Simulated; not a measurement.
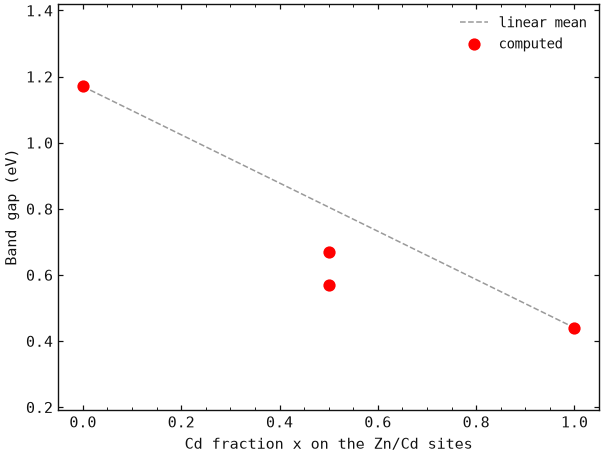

Band gap against composition for ordered alloys between ZnSe (x = 0) and CdSe (x = 1) on the zincblende lattice, each cell relaxed with r2SCAN. Gaps are the smallest over the k points computed, and direct or indirect in the zone of each ordered cell. Level of theory: PBE, built-in PAW set, spin-orbit coupling, no magnetisation.

How large is the bowing?

Answer. With b = (linear mean − gap)/[x(1 − x)], the cells give 0.9 eV for ZnCdSe₂ (CuPt order) and 0.5 eV for ZnCdSe₂ (CuAu order). All lie under the line between the end compounds.

```csv
cell,x,atoms,space group,volume (Å³/atom),gap (eV),kind
ZnSe,0.00,2,F-43m,22.72,1.17,direct
ZnCdSe₂,0.50,4,R3m (CuPt order),25.70,0.57,direct
ZnCdSe₂,0.50,4,P-4m2 (CuAu order),25.65,0.67,direct
CdSe,1.00,2,F-43m,28.87,0.44,direct
```

The end compounds differ by 8.3 % in lattice parameter (cube root of the volume). Small ordered cells aren't random alloys; their gaps depend on the ordering. CuPt order stacks the two kinds of atom in [111] layers, which folds L onto Γ and pushes the conduction edge down. LDA, GGA and most meta-GGA functionals understate gaps. ZnCdSe₂: the cell was built by a generator and needn't be a form met in nature. The usual form of CdSe is wurtzite, though both occur.

Time and hardware: 4 timed runs behind this (inputs of 2 to 4 atoms) needed 6.5 s to 2.7 min of wall time each, on 2 threads of Arm Neoverse V1 (where recorded). Launch command: `dft run input.yaml --threads 2 --pin off --max-ram 2211MiB --backend cpu --events-out ev --progress --plain --runs-dir out`. Some hosts were shared, and the program was a development build.
